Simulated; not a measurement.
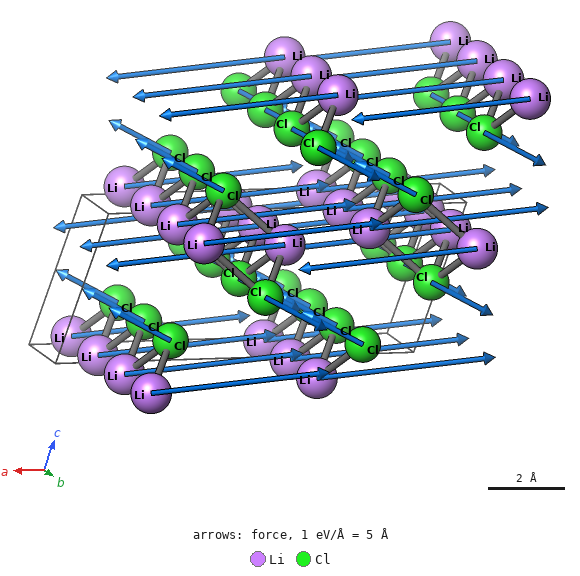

Starting geometry of a crystal of LiCl (built on the InSe-12 type type) with the computed forces as blue arrows. Style: ball-and-stick. Shown: the conventional cell (2 times the calculation's cell), repeated 1 × 3 × 2 with one cell outlined, from a free direction. Lengths and directions refer to the drawn axes.

Computed with an electronic-structure code, DFT, PBEsol, plane waves, PAW. (plane-wave cutoff 420 eV; k-point mesh 6 × 6 × 6; occupations fermi dirac; smearing width 0.03 eV; no spin polarisation; cell and atoms relaxed; force threshold 0.01 eV/Å; at most 120 steps)

Question: Is this structure relaxed? If not, where do the atoms go?

Answer: It isn't relaxed: the largest force vector, on Li atoms, is 0.97 eV/Å. The final displacements follow the starting forces only in part (cosine between the two patterns 0.68). After 21 accepted moves (25 points after the start) the energy has fallen by 495 meV per atom. The largest force component goes from 0.97 to 0.00078 eV/Å. The pressure goes from 8.37 to 0.01 GPa. The line search rejected the trial steps at points 9, 11 of the run, counted from 0. The SCF was repeated twice at an unchanged geometry on a basis and grid sized afresh for the cell, which shifted the energy by 11.7 meV per atom at most. The largest moves relative to the cell, 0.66 Å, are those of Li atoms. By element the largest moves are Li 0.66 Å, Cl 0.41 Å. The volume changes by +16.3 %, with a 9.691 → 14.421 Å (+48.8 %), b 3.418 → 3.467 Å (+1.5 %), c 4.219 → 3.491 Å (−17.3 %), β 109.9° → 118.9°. Near-neighbour distances that change, for instance: Li–Li 2.331 → 4.479 Å, Cl–Li 3.360 → 2.474 Å, Cl–Li 2.230 → 2.473 Å, Cl–Li 2.238 → 2.444 Å. New near contacts form: Cl–Li (3.36 → 2.47 Å). Among the angles between lasting bonds that change: Cl–Li–Cl 100.0° → 89.0°, Li–Cl–Li 100.0° → 89.0°, Li–Cl–Li 87.4° → 84.0°. The space group (tolerance 0.01 Å) goes from C2/m (No. 12) to Cmcm (No. 63). Cost: 28 s on 2 threads of AMD EPYC 7R13 Processor (Zen 3), on a shared host, peak memory 0.62 GiB.
